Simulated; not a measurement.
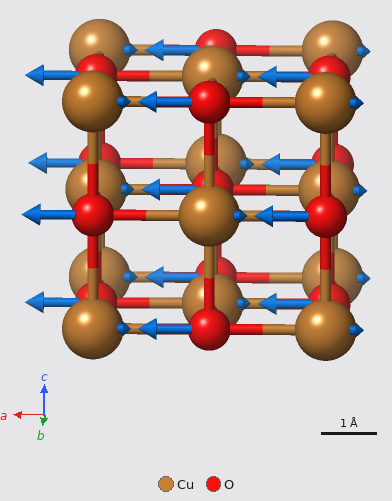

The lowest optical mode of crystalline CuO (a generated structure), space group Fm-3m (No. 225), at the zone centre. The blue arrows give the relative displacements of the atoms. A ball-and-stick model of the conventional cell (4 times the calculation's cell), seen from a free direction. Lengths and directions refer to the drawn axes.

Method: DFT PBE, scalar-relativistic, plane waves, PAW. (plane-wave cutoff 420 eV; k-point mesh 24 × 24 × 24; occupations fermi dirac; smearing width 0.15 eV; no spin polarisation)

The frequencies depend somewhat on the k-mesh and the smearing.

### Is this crystal at a minimum with respect to the drawn distortion?

Yes: this softest mode has a real frequency, and so have all others here. That speaks for this wave vector alone: the rest of the zone isn't judged here. This is the T₁u mode (triply degenerate; one member of the set is drawn) at 328 cm⁻¹, the only optical level, infrared-active by symmetry. The O sublattice moves against the Cu sublattice, along a; it stretches short Cu–O bonds (2.12 Å); the kinetic energy is shared as O 80 %, Cu 20 %. In this calculation the crystal has no gap, so free carriers would screen its infrared response.

Time and hardware: the PBE phonon run behind this took 52 s on one thread of Intel Xeon 6975P-C (Granite Rapids), with a peak memory of 1.3 GiB. Command: `dft run input.yaml --threads 1 --pin off --max-ram 2560MiB --backend cpu --events-out ev --progress --plain --runs-dir out`. The host was shared with other jobs. The program was a development build.
